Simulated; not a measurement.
Structure (in its standard cell), the input geometry of an electronic-structure calculation (not necessarily at equilibrium); the starting structure was generated, so it need not be a known form of this composition:

```cif
data_structure
_symmetry_space_group_name_H-M 'Fd-3m:1'
_symmetry_Int_Tables_number 227
_cell_length_a 5.0182
_cell_length_b 5.0182
_cell_length_c 5.0182
_cell_angle_alpha 90.000
_cell_angle_beta 90.000
_cell_angle_gamma 90.000
_cell_volume 126.37
loop_
_atom_site_label
_atom_site_type_symbol
_atom_site_symmetry_multiplicity
_atom_site_Wyckoff_symbol
_atom_site_fract_x
_atom_site_fract_y
_atom_site_fract_z
_atom_site_occupancy
Ni1 Ni 8 b 0.25000 0.25000 0.75000 1
```

Predict the [001] zone-axis pattern (120 kV, kinematic, B = 0.5 Å²).

Answer. The spots form a square net with both shortest vectors at d = 1.77 Å, 90.0° apart. They are 2 -2 0 and 2 2 0. The pattern has symmetry 4mm. The lattice centring (F) removes all reflections that break h + k = 2n, h + l = 2n; a glide plane extinguishes reflections such as 2 -4 0, 2 4 0, 4 -2 0; a screw axis and a glide plane both extinguish reflections such as 0 2 0, 2 0 0, 0 6 0.

Strongest reflections with d > 0.80 Å, one of each family (|F|² from tabulated Gaussian fits of the electron scattering factors, times a small damping for the curvature of the Ewald sphere):

```json
{"hkl": "2 2 0", "d (Å)": "1.774", "I (strongest = 100)": "100"}
{"hkl": "4 0 0", "d (Å)": "1.255", "I (strongest = 100)": "46"}
{"hkl": "4 4 0", "d (Å)": "0.887", "I (strongest = 100)": "17"}
```

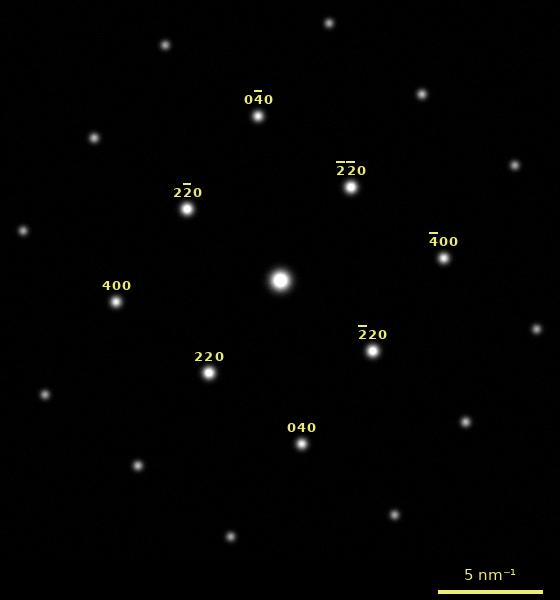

Calculated pattern, seen from the source side with [001] pointing towards the source.

The calculation behind this (2 atoms in its input) took 40 s (wall time) on 2 threads of Arm Neoverse V1. The host was shared with other jobs. The program was a development build.
